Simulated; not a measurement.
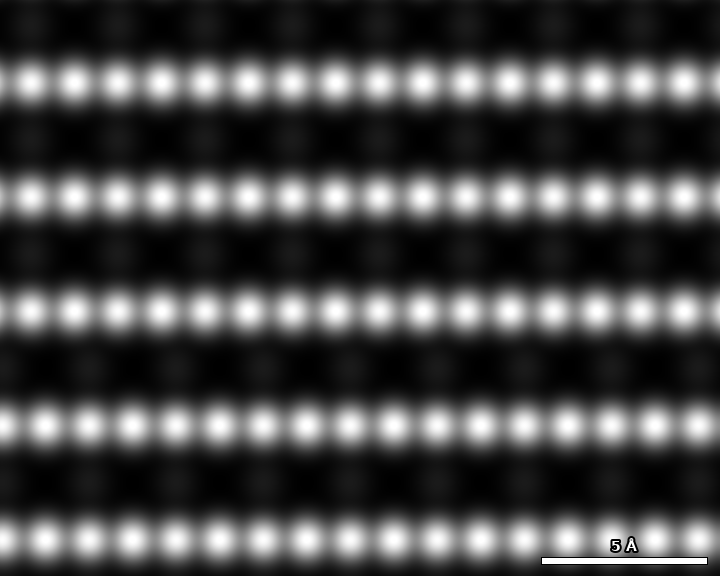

Z-contrast image of WO$_{2}$ (P4_2/mnm, No. 136) along [110]. Simulated incoherent Z contrast: every atom adds Z^1.8 spread by a probe of 0.88 Å full width; channelling and multiple scattering are left out. The display is stretched by a gamma of 0.65; percentages refer to the linear signal.

One planar defect was built into the perfect crystal by geometry alone, without relaxation. Host structure: the geometry relaxed with DFT, PAW plane waves, lda+U, spin-orbit; the starting structure was generated, so it need not be a known form of this composition.

Question: Find the planar defect and say what kind it is.

Answer: A planar fault (a stacking fault or antiphase boundary) runs horizontally about 10 Å below the top edge. The part above it is shifted along the boundary by 1/3 of the 2.66 Å repeat of the rows (0.9 Å to the right, the same as 1.8 Å to the left); both parts keep the same orientation.

Time and hardware: the run behind this (6 atoms in its input) took 5.6 min of wall time on 2 threads of Arm Neoverse V2. The host was shared, so the time is rough. The program was a development build.
